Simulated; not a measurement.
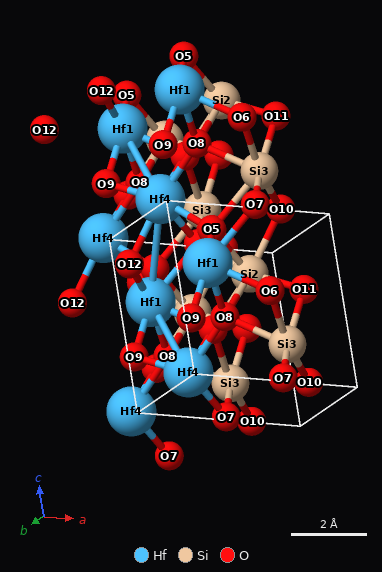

Starting structure of a crystal of HfSiO$_{4}$ (built on the monoclinic host type). The picture is a ball-and-stick view of the cell of the calculation, repeated 1 × 2 × 2 with one cell outlined, seen from a free direction.

These are results of DFT, PBE, plane waves, PAW, not measurements.

Input file:
```yaml
crystal:
  lattice:
    - [4.64959246, 0.0, 0.0]
    - [0.0, 4.70113389, 0.0]
    - [-0.79970333, 0.0, 4.74887755]
  atoms:
    - { symbol: Hf, position: [0.27613578, 0.20806468, 0.70790733] }
    - { symbol: Si, position: [0.72386422, 0.70806468, 0.79209267] }
    - { symbol: Si, position: [0.72386422, 0.29193532, 0.29209267] }
    - { symbol: Hf, position: [0.27613578, 0.79193532, 0.20790733] }
    - { symbol: O, position: [0.44799782, 0.49252595, 0.97857799] }
    - { symbol: O, position: [0.55200218, 0.99252595, 0.52142201] }
    - { symbol: O, position: [0.55200218, 0.00747405, 0.02142201] }
    - { symbol: O, position: [0.44799782, 0.50747405, 0.47857799] }
    - { symbol: O, position: [0.06836078, 0.08075888, 0.34625278] }
    - { symbol: O, position: [0.93163922, 0.58075888, 0.15374722] }
    - { symbol: O, position: [0.93163922, 0.41924112, 0.65374722] }
    - { symbol: O, position: [0.06836078, 0.91924112, 0.84625278] }
kpoints:
  mp_grid: { grid: [6, 6, 6] }
hamiltonian:
  xc: pbe
scf:
  occupations: { method: fermi_dirac, width: 0.02 }
relax:
  f_tol: 0.005
  cell: {}
```

**Predict the outcome.**

Over 14 accepted moves (17 points after the start) the energy falls by 764 meV per atom. Largest force component: 6 eV/Å at the start, 0.0016 eV/Å at the end. The pressure goes from 59.43 to 0.00 GPa. The SCF was repeated 3 times at an unchanged geometry on a basis and grid sized afresh for the cell, which shifted the energy by 18.4 meV per atom at most. The largest moves relative to the cell, 0.60 Å, are those of O5 and O8. O5 goes along [0 1 −1]. By element the largest moves are O 0.60 Å, Si 0.17 Å, Hf 0.11 Å. The volume changes by +15.9 %, with a 4.650 → 4.702 Å (+1.1 %), b 4.701 → 4.893 Å (+4.1 %), c 4.816 → 5.262 Å (+9.3 %), β 99.6° → 96.5°. Some distances before and after: Si2–O8 2.042 → 2.800 Å, Si2–O7 2.033 → 2.598 Å, Hf1–O11 1.866 → 2.157 Å, Hf1–Hf4 3.102 → 3.386 Å. Near contacts open: Si2–O8 (2.04 → 2.80 Å), Si3–O5 (2.04 → 2.80 Å). Bond angles that change, for instance: O7–Si3–O8 115.7° → 89.5°, Si2–O10–Si3 109.7° → 128.7°, Hf1–O7–Si3 108.4° → 125.6°. The space group stays Pc (No. 7).

Step by step:

```csv
step,"E − E(0), meV/atom","largest force component, eV/Å","pressure, GPa","volume, Å³/atom",note
0,0.00,5.9691,59.43,8.650,
1,-399.84,2.1934,4.03,9.722,
2,-460.05,1.4413,-1.89,9.901,
3,-581.45,1.5426,-4.30,10.018,
4,-709.90,1.1923,-2.36,9.982,
5,-740.66,0.5090,0.04,9.867,
6,-743.53,0.1300,-0.17,9.894,
7,-743.70,0.0569,-0.10,9.897,
8,-743.73,0.0103,0.00,9.894,
9,-743.73,0.0022,0.00,9.894,
10,-762.18,0.0116,2.68,9.894,"same geometry, new basis"
11,-763.18,0.0418,0.64,9.982,
12,-763.14,0.0284,0.04,10.021,
13,-763.16,0.0091,-0.02,10.022,
14,-763.16,0.0016,0.00,10.022,
15,-763.97,0.0013,0.03,10.022,"same geometry, new basis"
16,-763.96,0.0017,0.00,10.024,
17,-763.97,0.0016,0.00,10.024,"same geometry, new basis"
```

Final geometry:

```
CELL_PARAMETERS angstrom
4.70107 0.00000 0.10039
0.00000 4.89308 0.00000
-0.70602 0.00000 5.21445
ATOMIC_POSITIONS crystal
Hf 0.28747 0.21787 0.72496
Si 0.76055 0.70692 0.79979
Si 0.76055 0.29308 0.29979
Hf 0.28747 0.78213 0.22496
O 0.45298 0.57554 0.89525
O 0.55180 0.92140 0.57860
O 0.55180 0.07860 0.07860
O 0.45298 0.42446 0.39525
O 0.02678 0.06546 0.38305
O 0.92042 0.52543 0.11836
O 0.92042 0.47457 0.61836
O 0.02678 0.93454 0.88305
```

The end point in the same view:

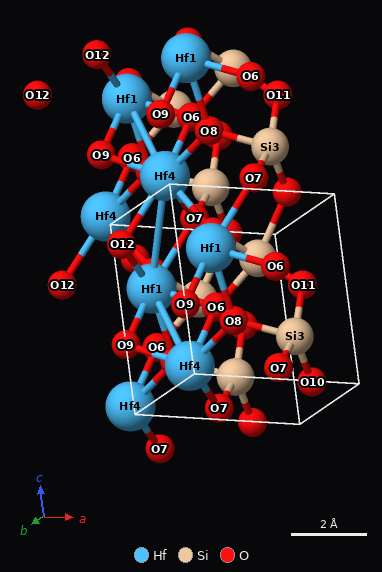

Time and hardware: the PBE relaxation behind this (12 atoms in its input) needed 2 min (wall time) on one NVIDIA H100 GPU, with 2 threads of AMD EPYC 7R13 (Zen 3). The machine was shared, so the time is rough. The program was a development build.
